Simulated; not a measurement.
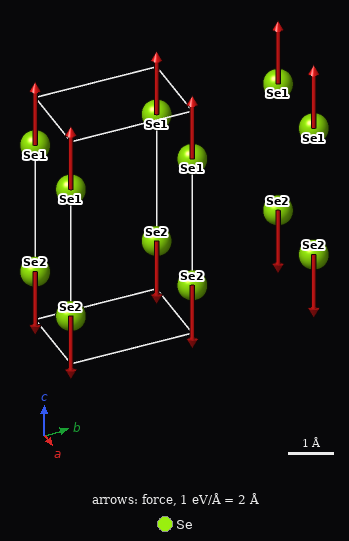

Starting geometry of crystalline Se (a generated structure, set up in P6/mmm) (coarse preliminary run) with the computed forces as red arrows. The picture is a ball-and-stick view of the cell of the calculation, repeated 1 × 2 × 1 with one cell outlined, seen slightly off an axis.

Theory: DFT PBE, scalar-relativistic, plane waves, PAW.

Input
```yaml
crystal:
  lattice:
    - [3.66889064, 0.0, 0.0]
    - [-1.83444532, 3.1773525, 0.0]
    - [0.0, 0.0, 5.1424554]
  atoms:
    - { symbol: Se, position: [0.0, 0.0, 0.78491735] }
    - { symbol: Se, position: [0.0, 0.0, 0.21508265] }
basis:
  ecutwfc: 420
kpoints:
  mp_grid: { grid: [6, 6, 4] }
hamiltonian:
  xc: pbe
scf:
  occupations: { method: gaussian, width: 0.1 }
  lower_state_search: "off"
output:
  forces: true
  stress: true
  eigenvalues: true
relax:
  adjacent_minimum: "off"
  f_tol: 0.04
  max_steps: 70
  cell: { stress_tol: 0.4 }
```

Launched with:
```bash
dft run input.yaml --threads 1 --pin off --max-ram 2048MiB --backend cpu --events-out ev --progress --plain --runs-dir out
```

### What follows when this structure is relaxed?

It isn't relaxed: the largest force vector, on Se atoms, is 0.74 eV/Å. The atoms end up moving mostly along the starting forces (cosine between the two patterns 1.00). The energy falls by 101 meV per atom in 5 accepted moves (6 points after the start). Largest force component: 0.74 eV/Å at the start, 0.0059 eV/Å at the end. Pressure: −1.13 GPa at the start and 0.02 GPa at the end. The SCF was repeated once at an unchanged geometry on a basis and grid sized afresh for the cell, which shifted the energy by 0.2 meV per atom at most. The largest moves relative to the cell, 0.15 Å, are those of Se1 and Se2. Se1 goes along +c. The volume changes by −0.3 %, with a = b 3.669 → 3.459 Å (−5.7 %), c 5.142 → 5.769 Å (+12.2 %). Among the contacts that change: Se1–Se2 2.930 → 3.595 Å, Se1–Se2 (another image) 2.212 → 2.174 Å. The space group stays P6/mmm (No. 191). Cost: 9.2 s on 1 thread of Intel(R) Xeon(R) Platinum 8488C (Sapphire Rapids), with other jobs on the host, peak memory 0.42 GiB.
